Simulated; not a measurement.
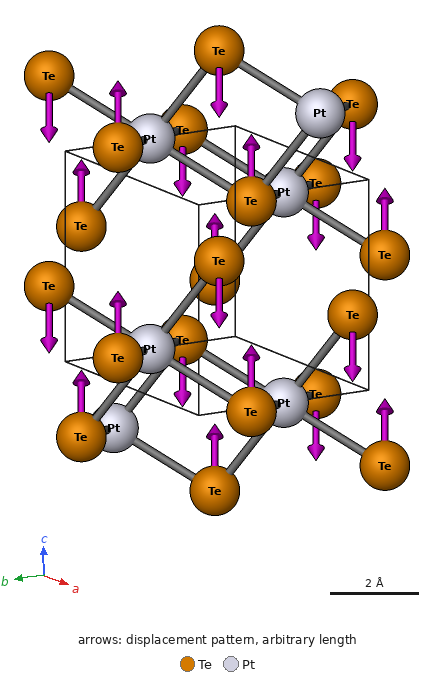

One vibrational mode of solid Te₂Pt (a generated structure) at the zone centre. The purple arrows are the displacements of the atoms (eigenvector over the root of the mass), of arbitrary overall length and sign. The picture is a ball-and-stick view of the conventional cell, seen from a free direction. Lengths and directions refer to the drawn axes.

Computed with an electronic-structure code, DFT PBE, scalar-relativistic, plane waves, PAW. Settings: plane-wave cutoff 420 eV; k-point mesh 10 × 10 × 6; occupations gaussian; smearing width 0.01 eV; no spin polarisation.

Question: What mode is this, and where does it lie in the spectrum?

Answer: This is the A₁g mode at 149 cm⁻¹, optical level 2 of 4, counted from below, Raman-active by symmetry. The Pt atoms stay at rest; all motion is along c; atoms of one kind move against one another, with no net shift of their sublattice.

Limits of the set-up: without a dispersion correction the spacing of layers or molecules that only dispersion holds together is unreliable.

Run time: the PBE phonon run behind this took 7.8 min of wall time on one thread of Intel Xeon 6975P-C (Granite Rapids), with a peak memory of 1.8 GiB. Command: `dft run input.yaml --threads 1 --pin off --max-ram 2560MiB --backend cpu --events-out ev --progress --plain --runs-dir out`. The host was shared, and the program was a development build.
